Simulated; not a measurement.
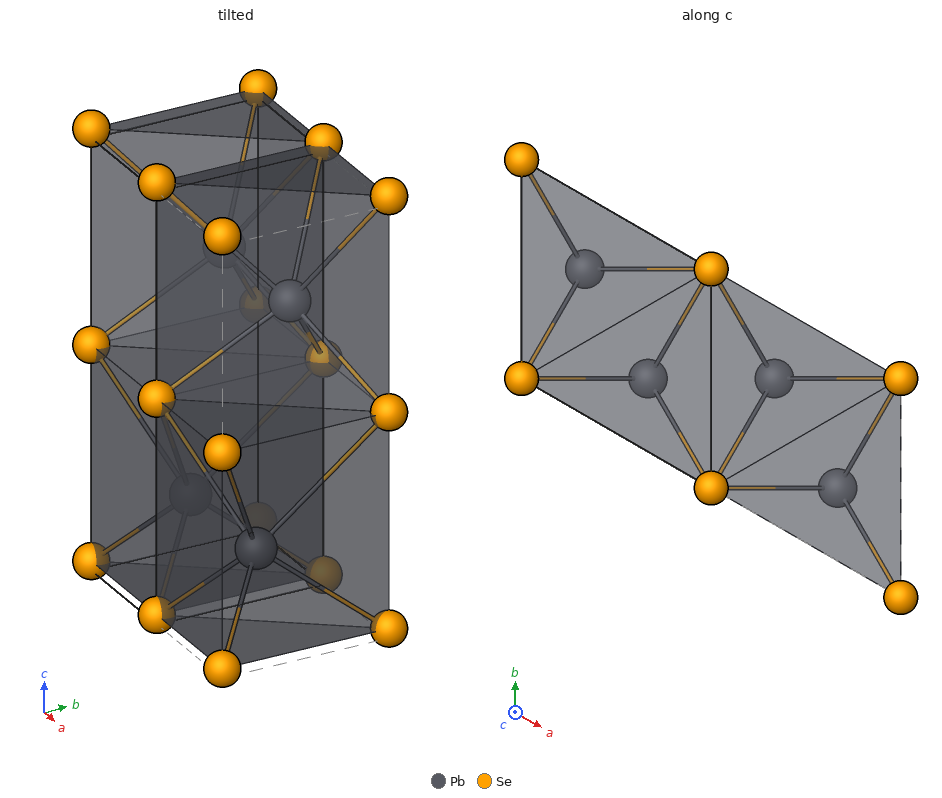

The image is a polyhedral drawing of a crystal, viewed slightly off an axis and along the c axis. The drawing covers 2×1×1 cells, and the solid lines enclose one conventional unit cell.

PbSe, space group P6_3mc (No. 186), a = 4.27 Å, b = 4.27 Å, c = 7.93 Å, α = 90.00°, β = 90.00°, γ = 120.00°.

Electronic-structure method: DFT r2SCAN, scalar-relativistic, plane waves, PAW. Parameters: cutoff 500 eV, a 6×6×4 mesh of k-points, Gaussian smearing of 0.02 eV, no spin polarisation.

Question: Metal or not?

Answer: A semiconductor at this level, with a gap of 0.85 eV, indirect; the smallest direct gap is 0.96 eV.

Starting structure: a structure type filled with these elements by a generator (whether the compound takes this form wasn't checked). Earlier steps of the study may have refined or changed the cell and positions. It was run through an electronic-structure code as a DFT input.

The run behind this (4 atoms in its input, 3 SCF iterations) needed 84 s on one thread of Arm Neoverse V1, with a peak memory of 0.53 GiB. The host was shared with other jobs. The program was a development build.
